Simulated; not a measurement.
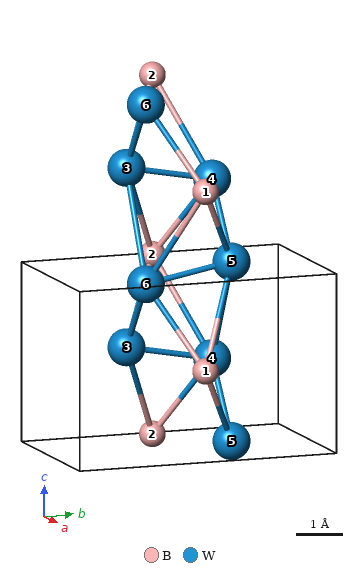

Crystalline BW2 (built on the random type) (coarse preliminary run), before the relaxation. Style: ball-and-stick. Shown: the cell of the calculation, repeated 1 × 1 × 2 with one cell outlined, slightly off an axis.

Case: random cell with space group P222_1 (No. 17).

Computed with an electronic-structure code, DFT PBE, scalar-relativistic, plane waves, PAW.

The input:
```yaml
crystal:
  lattice:
    - [3.7099959398, 0.0, 0.0]
    - [0.0, 6.045645704, 0.0]
    - [0.0, 0.0, 4.0357085207]
  atoms:
    - { symbol: B, position: [0.9578234294, 0.5, 0.5] }
    - { symbol: B, position: [0.0421765706, 0.5, 0.0] }
    - { symbol: W, position: [0.3333333333, 0.3333333333, 0.5467035635] }
    - { symbol: W, position: [0.3333333333, 0.6666666667, 0.4532964365] }
    - { symbol: W, position: [0.6666666667, 0.6666666667, 0.0467035635] }
    - { symbol: W, position: [0.6666666667, 0.3333333333, 0.9532964365] }
basis:
  ecutwfc: 420
kpoints:
  mp_grid: { grid: [6, 4, 4] }
hamiltonian:
  xc: pbe
scf:
  occupations: { method: gaussian, width: 0.1 }
  lower_state_search: "off"
output:
  forces: true
  stress: true
  eigenvalues: true
relax:
  adjacent_minimum: "off"
  f_tol: 0.04
  max_steps: 70
  cell: { stress_tol: 0.4 }
```

Q: Where does the relaxation end?

A: The largest moves relative to the cell, 0.67 Å, are those of B1 and B2. B1 goes along −a. Largest moves by element: B 0.67 Å, W 0.66 Å. Cell: a 3.710 → 3.243 Å (−12.6 %), b 6.046 → 5.639 Å (−6.7 %), c 4.036 → 4.495 Å (+11.4 %). Volume −9.2 %. Some distances before and after: W3–W4 4.048 → 2.636 Å, W3–W5 3.108 → 4.087 Å, W3–W4 (another image) 2.050 → 3.004 Å, B1–B2 2.042 → 2.772 Å. New bonds form: W3–W4 (another periodic image) (4.05 → 2.64 Å), W3–W6 (3.44 → 2.77 Å), W4–W5 (3.44 → 2.77 Å), W5–W6 (another periodic image) (4.05 → 2.64 Å). Bonds break: W3–W4 (2.05 → 3.00 Å), W5–W6 (2.05 → 3.00 Å). Among the angles between lasting bonds that change: W3–B2–W4 125.3° → 179.9°, W3–B2–W4 132.0° → 179.9°, B2–W4–W5 96.9° → 132.5°. The space group (tolerance 0.01 Å) goes from P222_1 (No. 17) to Cmmm (No. 65). The energy falls by 4085 meV per atom in 8 accepted moves (10 points after the start). Largest force component: 22 eV/Å at the start, 0.0083 eV/Å at the end. Pressure: 126.65 GPa at the start and −0.06 GPa at the end. The line search rejected the trial step at point 7 of the run, counted from 0. The SCF was repeated once at an unchanged geometry on a basis and grid sized afresh for the cell, which shifted the energy by 0.2 meV per atom at most. The run took about 2.8 core-minutes on a shared host.

Final geometry:

```
CELL_PARAMETERS angstrom
3.24258 0.00000 0.00000
0.00000 5.63948 0.00000
0.00000 0.00000 4.49453
ATOMIC_POSITIONS crystal
B 0.74968 0.50000 0.50000
B 0.25032 0.50000 0.00000
W 0.24971 0.23370 0.50001
W 0.24971 0.76630 0.49999
W 0.75029 0.76630 0.00001
W 0.75029 0.23370 0.99999
```

The end point in the same view:

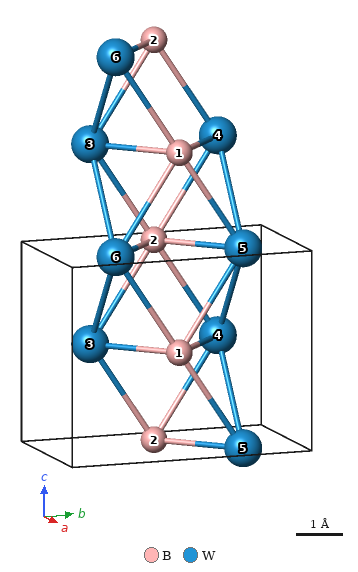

Limits of the set-up: the k-point mesh is coarse for a cell with partly filled bands.
